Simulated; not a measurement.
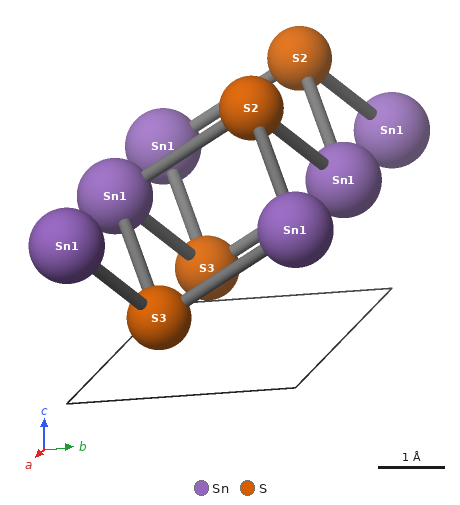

Reference structure: a slab of composition SnS₂ at its r2SCAN-relaxed geometry. A ball-and-stick model of the 2 × 1 repeat of the cell, outlined in the plane, without the vacuum, seen slightly off an axis.

All numbers below come from DFT, HSE06, plane waves, PAW. (plane-wave cutoff 420 eV; k-point mesh 6 × 6 × 1; occupations fixed; no spin polarisation)

Change: The cell is strained by 0.0 % along the normal (+c) and +1.0 % across it (volume +2.0 %). The atoms were relaxed with r2SCAN under that strain, and this is a single point on that geometry.

> What does the calculation give for the changed structure?

Some distances before and after: S–Sn 2.574 → 2.585 Å. The space group stays P-3m1 (No. 164). Energy change: +3.6 meV per atom. The largest forces, 0.19 eV/Å, act on S2 and S3; on S2 it points along the normal (−c). The band gap goes from 2.47 to 2.49 eV.

Time and hardware: of two timed runs behind this (HSE06 single point; inputs of 3 atoms), the shorter needed 65 s of wall time and the longer 89 s, on one NVIDIA H100 GPU, with 2 threads of AMD EPYC 7R13 (Zen 3). The hosts were shared, and the program was a development build.
